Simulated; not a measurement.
Structure (in its standard cell), coordinates from a relaxation with the program, DFT PBE, scalar-relativistic, plane waves, PAW; the starting structure was generated, so it need not be a known form of this composition:

```
Ta
1.0
     4.86414    0.00000    0.00000
    -2.43207    4.21247    0.00000
     0.00000    0.00000    2.72806
Ta
3
Direct
  0.33333 0.66667 0.50000
  0.00000 0.00000 0.00000
  0.66667 0.33333 0.50000
```

### Predict the [001] zone-axis pattern (200 kV, kinematic, B = 0.8 Å²).

The spots form a hexagonal net with both shortest vectors at d = 2.43 Å, 60.0° apart. They are 2 -1 0 and 1 1 0. The pattern has symmetry 6mm. Reflections such as 0 1 0, 1 -1 0, 1 0 0 are allowed by the space group alone, but for these atoms absent or too weak to see.

Strongest reflections with d > 0.80 Å, one of each family (|F|² from tabulated Gaussian fits of the electron scattering factors, times a small damping for the curvature of the Ewald sphere):

| hkl | d (Å) | I (strongest = 100) |
| --- | --- | --- |
| 2 -1 0 | 2.432 | 100 |
| 3 0 0 | 1.404 | 34 |
| 4 -2 0 | 1.216 | 23 |
| 5 -1 0 | 0.919 | 10 |
| 6 -3 0 | 0.811 | 6 |

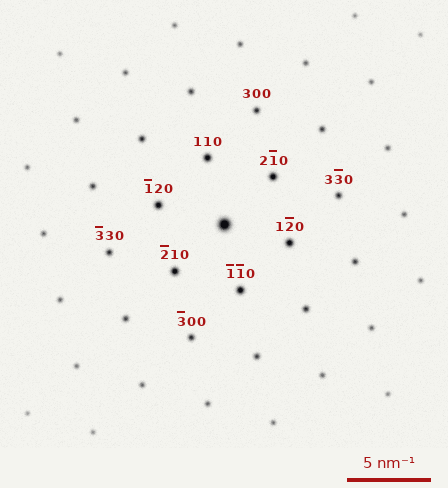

Calculated pattern, seen from the source side with [001] pointing towards the source.

The PBE cell relaxation behind this (3 atoms in its input) took 1.8 min of wall time on one thread (processor not recorded). The program was a development build.
